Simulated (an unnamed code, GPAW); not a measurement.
# Work function of a 9-layer slab of K(100) at several levels, part 2 of 3

Aim: the work function of both faces of a 9-layer slab of K(100), and its spread over functionals and bases.

GPAW 26.7.0 and the unnamed code; unnamed-code plane waves; slab in vacuum with a dipole correction, relaxation (the session's first sound run).

So far: Set-up; Relaxation.

## 2. Relaxation (continued)

The valence density, planar mean oscillates, so the rows of the table below give means over windows of 2.66 Å about each position, cut where the curve ends. Its maxima inside the range that stand out by 2 % of the span (Å: e/Å³): 8.0: 0.265, 10.6: 0.267, 13.3: 0.265, 15.8: 0.266, 18.6: 0.264, 21.3: 0.266, 23.9: 0.267, 26.6: 0.266, 29.4: 0.263. Its minima: 9.3: 0.0255, 12.0: 0.0247, 14.5: 0.0250, 17.1: 0.0231, 19.9: 0.0231, 22.6: 0.0223, 25.3: 0.0231, 27.9: 0.0229.

Valence density, planar mean against z; means over each step:

```csv
z (Å),"valence density, planar mean (e/Å³)"
1.33,6.4e-6
3.99,4.0e-4
6.65,0.0594
9.31,0.128
11.97,0.128
14.63,0.128
17.29,0.121
19.95,0.121
22.61,0.119
25.27,0.123
27.93,0.116
30.59,0.0693
33.25,4.6e-4
35.91,9.2e-6
```

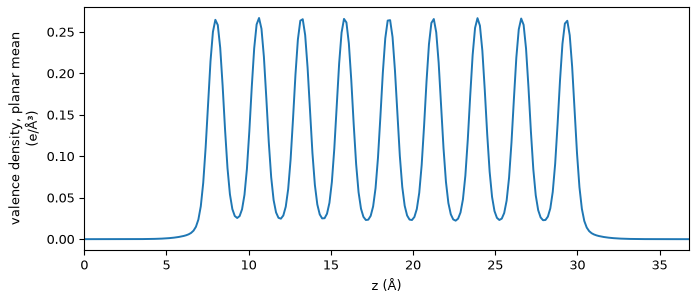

Valence density, planar mean against z.

The relaxation lowered the energy of the cell by 0.00464 eV.

## 3. Plane waves, PBE

The work function is the vacuum plateau of the electrostatic potential less the Fermi level; a dipole layer lets the two faces have plateaus of their own.

This step: GPAW, PAW setups; slab in vacuum (GPAW 26.7.0).

Contents of run.py:

```python
import json
import numpy as np
from ase import Atoms
from gpaw import GPAW, PW

slab = Atoms(
    ['K', 'K', 'K', 'K', 'K', 'K', 'K', 'K', 'K'],
    positions=[
        [0.00000, 0.00000, 8.00000],
        [2.61500, 2.61500, 10.61500],
        [0.00000, 0.00000, 13.23000],
        [2.61500, 2.61500, 15.84500],
        [0.00000, 0.00000, 18.53752],
        [2.61500, 2.61500, 21.22600],
        [0.00000, 0.00000, 23.93333],
        [2.61500, 2.61500, 26.60141],
        [0.00000, 0.00000, 29.34169]],
    cell=[[5.23, 0.0, 0.0], [0.0, 5.23, 0.0], [0.0, 0.0, 36.92]],
    pbc=[True, True, False])

slab.calc = GPAW(mode=PW(400), xc='PBE', kpts={'size': (6, 6, 1), 'gamma': True},
                 occupations={'name': 'fermi-dirac', 'width': 0.1}, nbands='160%',
                 convergence={'density': 1e-05}, maxiter=200,
                 poissonsolver={'dipolelayer': 'xy'},
                 symmetry={'tolerance': 1e-3}, txt='slab.txt')
result = {}
energy = slab.get_potential_energy()
fermi = slab.calc.get_fermi_level()
v = slab.calc.get_electrostatic_potential().mean((0, 1)) - fermi
n = slab.calc.get_pseudo_density().mean((0, 1))
L = slab.cell[2, 2]
z = np.arange(len(v)) * L / len(v)
low, high = slab.positions[:, 2].min(), slab.positions[:, 2].max()
below, above = np.interp([low - 5.8, high + 5.8], z, v)
slopes = [np.interp(x, z, np.gradient(v, z)) for x in (low - 5.8, high + 5.8)]
eps = np.array([[slab.calc.get_eigenvalues(k, s) for k in range(len(slab.calc.get_ibz_k_points()))]
                for s in range(slab.calc.get_number_of_spins())]) - fermi
top, bottom = eps[eps < 0].max(), eps[eps > 0].min()
dipole = slab.get_dipole_moment()[2]
print(f'energy {energy:.4f} eV, Fermi level {fermi:.4f} eV, dipole {dipole:.5f} e A')
print(f'potential 5.8 A off the faces, from the Fermi level: lower {below:.4f} eV, upper {above:.4f} eV')
print(f'slope of the potential there: lower {slopes[0]:.5f}, upper {slopes[1]:.5f} eV/A')
print(f'nearest levels on the mesh: {top:.4f} and {bottom:.4f} eV')
print('magnetic moment', round(slab.get_magnetic_moment(), 3))
result.update(energy=energy, fermi=fermi, dipole=dipole, below=below, above=above, slopes=slopes, edges=[top, bottom],
              z=z.tolist(), v=v.tolist(), n=n.tolist(), positions=slab.positions.tolist(),
              forces=slab.get_forces(apply_constraint=False).tolist(), moments=slab.get_magnetic_moments().tolist())
json.dump(result, open('result.json', 'w'))
```

Started as:

```console
OMP_NUM_THREADS=1 OPENBLAS_NUM_THREADS=1 python run.py
```

Numbers of over 12 decimals in the logs are rounded to 6 here.

The log of the run:

```text
energy -10.1702 eV, Fermi level -0.0807 eV, dipole 0.00050 e A
potential 5.8 A off the faces, from the Fermi level: lower 2.2623 eV, upper 2.2586 eV
slope of the potential there: lower -0.00144, upper 0.00139 eV/A
nearest levels on the mesh: -0.0111 and 0.0301 eV
magnetic moment 0.0
```

Numbers from this step:

| Item | Value |
| --- | --- |
| dipole along the normal | 5.01e-4 e·Å |
| levels nearest the Fermi level on the mesh | -0.01114, 0.03014 eV from the Fermi level |
| lower work function | 2.262 eV |

The electrostatic potential energy of an electron (without an applied field's), less the Fermi level, planar mean oscillates, so the rows of the table below give means over windows of 2.64 Å about each position, cut where the curve ends. Its maxima inside the range that stand out by 2 % of the span (Å: eV): 9.3: 0.918, 11.9: 0.922, 14.6: 0.907, 17.2: 1.04, 19.8: 1.02, 22.6: 1.03, 25.3: 0.978, 28.0: 1.10. Its minima: 8.0: -4.80, 10.5: -4.54, 13.2: -4.60, 15.9: -4.51, 18.6: -4.61, 21.2: -4.64, 23.8: -4.45, 26.6: -4.62, 29.3: -4.79.

The electrostatic potential energy of an electron (without an applied field's), less the Fermi level, planar mean by z; means over each step:

```csv
z (Å),"electrostatic potential energy of an electron (without an applied field's), less the Fermi level, planar mean (eV)"
1.32,2.26
3.96,2.23
6.60,0.599
9.24,-1.17
11.88,-1.12
14.52,-1.14
17.16,-0.925
19.80,-0.935
22.44,-0.917
25.08,-0.999
27.72,-0.861
30.36,-0.321
33.00,2.21
35.64,2.26
```

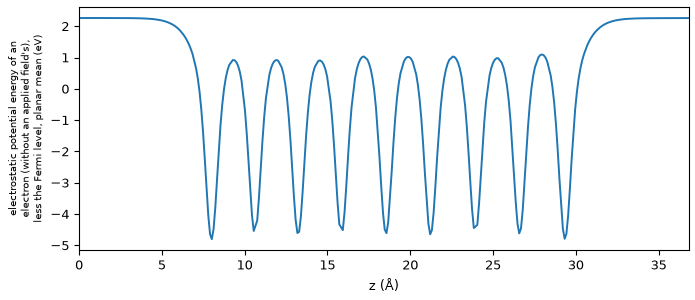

Electrostatic potential energy of an electron (without an applied field's), less the Fermi level, planar mean, plotted against z.

The pseudo valence density, planar mean oscillates, so the rows of the table below give means over windows of 2.74 Å about each position, cut where the curve ends. Its maxima inside the range that stand out by 2 % of the span (Å: e/Å³): 8.0: 0.289, 10.5: 0.287, 13.3: 0.288, 15.8: 0.290, 18.6: 0.290, 21.3: 0.284, 23.8: 0.282, 26.6: 0.290, 29.3: 0.289. Its minima: 9.3: 0.0255, 12.0: 0.0257, 14.6: 0.0246, 17.1: 0.0237, 19.8: 0.0230, 22.6: 0.0223, 25.3: 0.0233, 28.1: 0.0231.

Table of pseudo valence density, planar mean by z; means over each step:

```csv
z (Å),"pseudo valence density, planar mean (e/Å³)"
1.37,7.2e-6
4.11,4.8e-4
6.85,0.0810
9.59,0.130
12.33,0.128
15.07,0.126
17.81,0.122
20.55,0.122
23.29,0.121
26.03,0.122
28.77,0.119
31.51,0.00809
34.25,1.1e-4
```

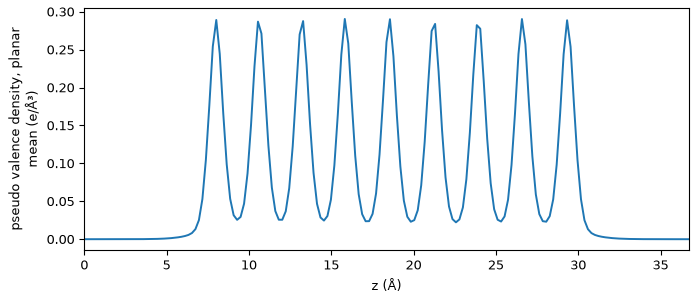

Pseudo valence density, planar mean against z.

The potential is flat to 0.001 eV/Å where it is read, so the vacuum is wide enough. The geometry is the other program's minimum; here the largest force on a free atom is 0.0016 eV/Å.

## 4. Self-consistent run: xc = "LDA"

The same geometry under LDA, to see how far the functional moves the levels against the vacuum.

run.py: that of step 3 with these lines changed.

```diff
@@ -20,3 +20,3 @@
 
-slab.calc = GPAW(mode=PW(400), xc='PBE', kpts={'size': (6, 6, 1), 'gamma': True},
+slab.calc = GPAW(mode=PW(400), xc='LDA', kpts={'size': (6, 6, 1), 'gamma': True},
                  occupations={'name': 'fermi-dirac', 'width': 0.1}, nbands='160%',
```

The log of the run:

```text
energy -11.2452 eV, Fermi level -0.2480 eV, dipole 0.00038 e A
potential 5.8 A off the faces, from the Fermi level: lower 2.3829 eV, upper 2.3800 eV
slope of the potential there: lower -0.00122, upper 0.00118 eV/A
nearest levels on the mesh: -0.0099 and 0.0379 eV
magnetic moment 0.0
```

This step gave:

* dipole along the normal: 3.79e-4 e·Å
* levels nearest the Fermi level on the mesh: -0.009869, 0.03793 eV from the Fermi level
* upper work function: 2.380 eV
* lower work function: 2.383 eV

The electrostatic potential energy of an electron (without an applied field's), less the Fermi level, planar mean oscillates, so the rows of the table below give means over windows of 2.64 Å about each position, cut where the curve ends. Its maxima inside the range that stand out by 2 % of the span (Å: eV): 9.3: 1.14, 11.9: 1.13, 14.6: 1.12, 17.2: 1.25, 19.8: 1.23, 22.6: 1.24, 25.3: 1.19, 28.0: 1.31. Its minima: 8.0: -4.64, 10.5: -4.36, 13.2: -4.42, 15.9: -4.33, 18.6: -4.43, 21.2: -4.46, 23.8: -4.26, 26.6: -4.44, 29.3: -4.63.

Table of electrostatic potential energy of an electron (without an applied field's), less the Fermi level, planar mean by z; means over each step:

```csv
z (Å),"electrostatic potential energy of an electron (without an applied field's), less the Fermi level, planar mean (eV)"
1.32,2.38
3.96,2.36
6.60,0.739
9.24,-0.978
11.88,-0.927
14.52,-0.945
17.16,-0.730
19.80,-0.739
22.44,-0.721
25.08,-0.803
27.72,-0.667
30.36,-0.176
33.00,2.33
35.64,2.38
```

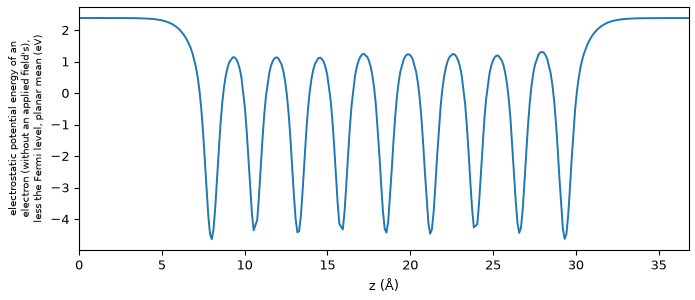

Electrostatic potential energy of an electron (without an applied field's), less the Fermi level, planar mean, plotted against z.

The pseudo valence density, planar mean oscillates, so the rows of the table below give means over windows of 2.74 Å about each position, cut where the curve ends. Its maxima inside the range that stand out by 2 % of the span (Å: e/Å³): 8.0: 0.289, 10.5: 0.287, 13.3: 0.287, 15.8: 0.290, 18.6: 0.290, 21.3: 0.284, 23.8: 0.282, 26.6: 0.290, 29.3: 0.289. Its minima: 9.3: 0.0261, 12.0: 0.0261, 14.6: 0.0251, 17.1: 0.0241, 19.8: 0.0235, 22.6: 0.0227, 25.3: 0.0237, 28.1: 0.0236.

Pseudo valence density, planar mean against z; means over each step:

```csv
z (Å),"pseudo valence density, planar mean (e/Å³)"
1.37,6.3e-6
4.11,4.7e-4
6.85,0.0810
9.59,0.131
12.33,0.128
15.07,0.126
17.81,0.122
20.55,0.122
23.29,0.121
26.03,0.122
28.77,0.119
31.51,0.00808
34.25,1.1e-4
```

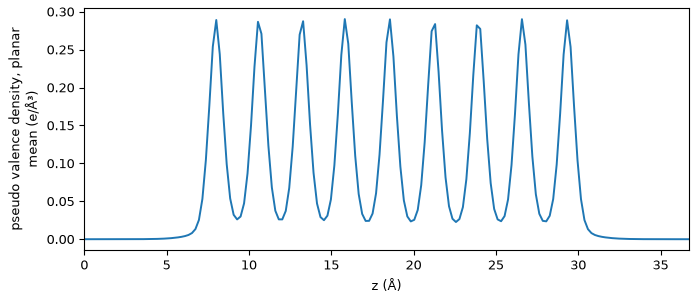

Pseudo valence density, planar mean against z.

Force by atom:

```csv
atom,x (eV/Å),y (eV/Å),z (eV/Å),size
K1,0.0000,0.0000,0.0569,0.0569
K2,0.0000,0.0000,0.0158,0.0158
K3,0.0000,0.0000,-0.0077,0.0077
K4,0.0000,0.0000,0.0172,0.0172
K5,0.0000,0.0000,-0.0006,0.0006
K6,0.0000,0.0000,-0.0007,0.0007
K7,0.0000,0.0000,0.0009,0.0009
K8,0.0000,0.0000,-0.0023,0.0023
K9,0.0000,0.0000,-0.0800,0.0800
```

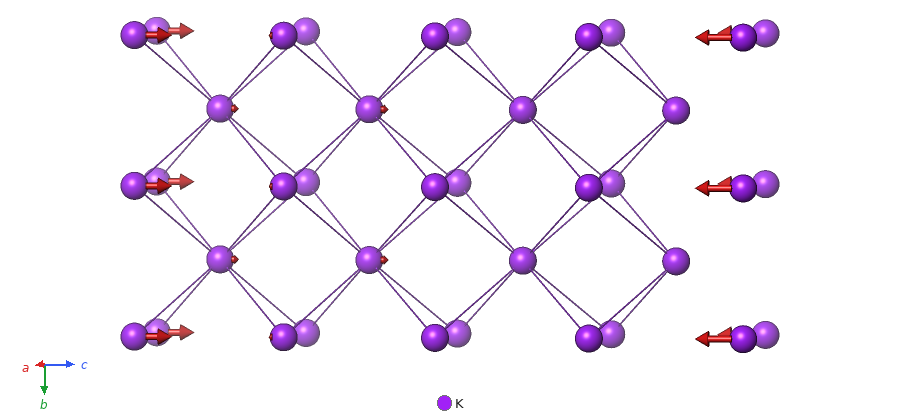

Force as arrows, the longest 0.0800 eV/Å. 1×2×1 cells are drawn. Some periodic images of atoms are drawn too.

The upper face's work function is 2.380 eV, against 2.259 eV in the first plane-wave PBE run at this geometry.

## 5. Self-consistent run: xc = "revPBE"

The same geometry under revPBE, to see how far the functional moves the levels against the vacuum.

run.py: that of step 4 with these lines changed.

```diff
@@ -20,3 +20,3 @@
 
-slab.calc = GPAW(mode=PW(400), xc='LDA', kpts={'size': (6, 6, 1), 'gamma': True},
+slab.calc = GPAW(mode=PW(400), xc='revPBE', kpts={'size': (6, 6, 1), 'gamma': True},
                  occupations={'name': 'fermi-dirac', 'width': 0.1}, nbands='160%',
```

The log of the run:

```text
energy -9.3000 eV, Fermi level 0.0169 eV, dipole 0.00059 e A
potential 5.8 A off the faces, from the Fermi level: lower 2.1815 eV, upper 2.1773 eV
slope of the potential there: lower -0.00166, upper 0.00160 eV/A
nearest levels on the mesh: -0.0117 and 0.0266 eV
magnetic moment 0.0
```

Numbers from this step:

```
dipole along the normal                    : 5.90e-4 e·Å
levels nearest the Fermi level on the mesh : -0.01171, 0.02661 eV from the Fermi level
upper work function                        : 2.177 eV
lower work function                        : 2.182 eV
```

The upper face's work function is 2.177 eV, against 2.259 eV in the first plane-wave PBE run at this geometry.

## 6. Self-consistent run: xc = "RPBE"

The same geometry under RPBE, to see how far the functional moves the levels against the vacuum.

run.py: that of step 5 with these lines changed.

```diff
@@ -20,3 +20,3 @@
 
-slab.calc = GPAW(mode=PW(400), xc='revPBE', kpts={'size': (6, 6, 1), 'gamma': True},
+slab.calc = GPAW(mode=PW(400), xc='RPBE', kpts={'size': (6, 6, 1), 'gamma': True},
                  occupations={'name': 'fermi-dirac', 'width': 0.1}, nbands='160%',
```

The log of the run:

```text
energy -9.2340 eV, Fermi level 0.0217 eV, dipole 0.00064 e A
potential 5.8 A off the faces, from the Fermi level: lower 2.1962 eV, upper 2.1916 eV
slope of the potential there: lower -0.00175, upper 0.00168 eV/A
nearest levels on the mesh: -0.0114 and 0.0257 eV
magnetic moment 0.0
```

Numbers from this step:

```yaml
dipole_along_the_normal: 6.36e-4 e·Å
levels_nearest_the_fermi_level_on_the_mesh: -0.01143, 0.02567 eV from the Fermi level
upper_work_function: 2.192 eV
lower_work_function: 2.196 eV
```

The upper face's work function is 2.192 eV, against 2.259 eV in the first plane-wave PBE run at this geometry.

## 7. OptPBE vdW: xc = "optPBE-vdW"

The same geometry under optPBE-vdW, to see how far the functional moves the levels against the vacuum (the van der Waals functionals take revPBE setups).

run.py: that of step 6 with these lines changed.

```diff
@@ -20,3 +20,3 @@
 
-slab.calc = GPAW(mode=PW(400), xc='RPBE', kpts={'size': (6, 6, 1), 'gamma': True},
+slab.calc = GPAW(mode=PW(400), xc='optPBE-vdW', kpts={'size': (6, 6, 1), 'gamma': True},
                  occupations={'name': 'fermi-dirac', 'width': 0.1}, nbands='160%',
```

The log of the run:

```text
energy -66.8225 eV, Fermi level -0.1604 eV, dipole 0.00102 e A
potential 5.8 A off the faces, from the Fermi level: lower 2.4309 eV, upper 2.4245 eV
slope of the potential there: lower -0.00481, upper 0.00441 eV/A
nearest levels on the mesh: -0.0079 and 0.0302 eV
magnetic moment 0.0
```

This step gave:

| Item | Value |
| --- | --- |
| dipole along the normal | 0.001022 e·Å |
| levels nearest the Fermi level on the mesh | -0.007911, 0.03021 eV from the Fermi level |
| upper work function | 2.425 eV |
| lower work function | 2.431 eV |

The upper face's work function is 2.425 eV, against 2.259 eV in the first plane-wave PBE run at this geometry.

## 8. Self-consistent run: xc = "vdW-DF2"

The same geometry under vdW-DF2, to see how far the functional moves the levels against the vacuum (the van der Waals functionals take revPBE setups).

run.py: that of step 7 with these lines changed.

```diff
@@ -20,3 +20,3 @@
 
-slab.calc = GPAW(mode=PW(400), xc='optPBE-vdW', kpts={'size': (6, 6, 1), 'gamma': True},
+slab.calc = GPAW(mode=PW(400), xc='vdW-DF2', kpts={'size': (6, 6, 1), 'gamma': True},
                  occupations={'name': 'fermi-dirac', 'width': 0.1}, nbands='160%',
```

The log of the run:

```text
energy -315.0336 eV, Fermi level -0.2635 eV, dipole -0.00002 e A
potential 5.8 A off the faces, from the Fermi level: lower 2.5745 eV, upper 2.5742 eV
slope of the potential there: lower -0.00214, upper 0.00202 eV/A
nearest levels on the mesh: -0.0017 and 0.0379 eV
magnetic moment 0.0
```

Numbers from this step:

| Property | Result |
| --- | --- |
| dipole along the normal | -2.25e-5 e·Å |
| levels nearest the Fermi level on the mesh | -0.001710, 0.03787 eV from the Fermi level |
| upper work function | 2.574 eV |
| lower work function | 2.574 eV |

The electrostatic potential energy of an electron (without an applied field's), less the Fermi level, planar mean oscillates, so the rows of the table below give means over windows of 2.64 Å about each position, cut where the curve ends. Its maxima inside the range that stand out by 2 % of the span (Å: eV): 9.3: 1.05, 11.9: 1.04, 14.6: 1.03, 17.2: 1.16, 19.8: 1.14, 22.6: 1.16, 25.2: 1.10, 28.0: 1.22. Its minima: 8.0: -4.65, 10.5: -4.46, 13.2: -4.49, 15.9: -4.40, 18.6: -4.50, 21.2: -4.54, 23.8: -4.33, 26.6: -4.54, 29.3: -4.63.

The electrostatic potential energy of an electron (without an applied field's), less the Fermi level, planar mean by z; means over each step:

```csv
z (Å),"electrostatic potential energy of an electron (without an applied field's), less the Fermi level, planar mean (eV)"
1.32,2.58
3.96,2.54
6.60,0.817
9.24,-1.05
11.88,-1.02
14.52,-1.03
17.16,-0.811
19.80,-0.819
22.44,-0.801
25.08,-0.890
27.72,-0.751
30.36,-0.117
33.00,2.51
35.64,2.57
```

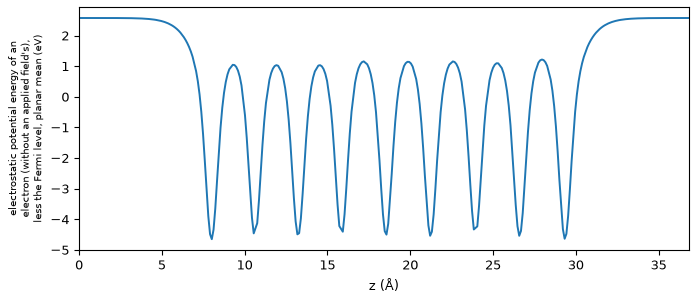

Electrostatic potential energy of an electron (without an applied field's), less the Fermi level, planar mean against z.

The upper face's work function is 2.574 eV, against 2.259 eV in the first plane-wave PBE run at this geometry.

## 9. Real-space grid: mode = "fd"

A real-space grid is a second complete basis, so it checks the plane-wave result.

run.py: that of step 8 with these lines changed.

```diff
@@ -3,3 +3,3 @@
 from ase import Atoms
-from gpaw import GPAW, PW
+from gpaw import GPAW
 
@@ -20,3 +20,3 @@
 
-slab.calc = GPAW(mode=PW(400), xc='vdW-DF2', kpts={'size': (6, 6, 1), 'gamma': True},
+slab.calc = GPAW(mode='fd', h=0.18, xc='PBE', kpts={'size': (6, 6, 1), 'gamma': True},
                  occupations={'name': 'fermi-dirac', 'width': 0.1}, nbands='160%',
```

The log of the run:

```text
energy -10.6281 eV, Fermi level -2.2568 eV, dipole 0.00089 e A
potential 5.8 A off the faces, from the Fermi level: lower 2.2592 eV, upper 2.2534 eV
slope of the potential there: lower -0.00117, upper 0.00102 eV/A
nearest levels on the mesh: -0.0112 and 0.0302 eV
magnetic moment 0.0
```

Numbers from this step:

| Property | Result |
| --- | --- |
| dipole along the normal | 8.92e-4 e·Å |
| levels nearest the Fermi level on the mesh | -0.01124, 0.03016 eV from the Fermi level |
| upper work function | 2.253 eV |
| lower work function | 2.259 eV |

The electrostatic potential energy of an electron (without an applied field's), less the Fermi level, planar mean oscillates, so the rows of the table below give means over windows of 2.62 Å about each position, cut where the curve ends. Its maxima inside the range that stand out by 2 % of the span (Å: eV): 9.3: 0.925, 11.9: 0.922, 14.6: 0.907, 17.3: 1.02, 19.8: 1.02, 22.6: 1.03, 25.2: 0.984, 28.0: 1.10. Its minima: 8.0: -4.78, 10.6: -4.62, 13.2: -4.64, 15.9: -4.52, 18.5: -4.49, 21.3: -4.62, 23.9: -4.59, 26.6: -4.62, 29.3: -4.78.

Electrostatic potential energy of an electron (without an applied field's), less the Fermi level, planar mean against z; means over each step:

```csv
z (Å),"electrostatic potential energy of an electron (without an applied field's), less the Fermi level, planar mean (eV)"
1.31,2.26
3.93,2.23
6.55,0.737
9.17,-1.14
11.79,-1.10
14.41,-1.11
17.03,-0.913
19.65,-0.934
22.27,-0.919
24.89,-1.01
27.51,-0.910
30.13,-0.688
32.75,2.18
35.37,2.25
```

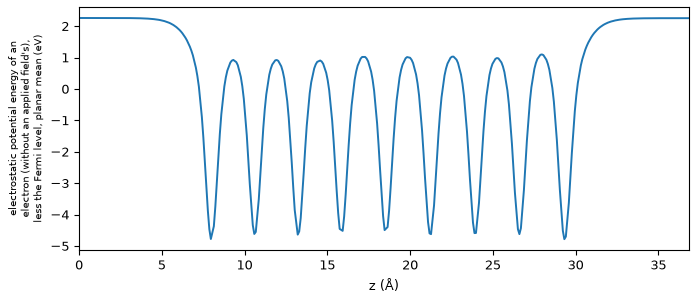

Electrostatic potential energy of an electron (without an applied field's), less the Fermi level, planar mean, plotted against z.

The upper face's work function is 2.253 eV, against 2.259 eV in the first plane-wave PBE run at this geometry.

[end of part 2 of 3]

[Logs are printed without paths, hosts, clocks, repeated set-up lines and the standing remarks that a program may print on its own settings, such as how far it seeks lower states.]

[Hosts, paths, dates, database ids (printed as entryN), source tags and the programs' standing remarks are cut or masked in the printed files.]
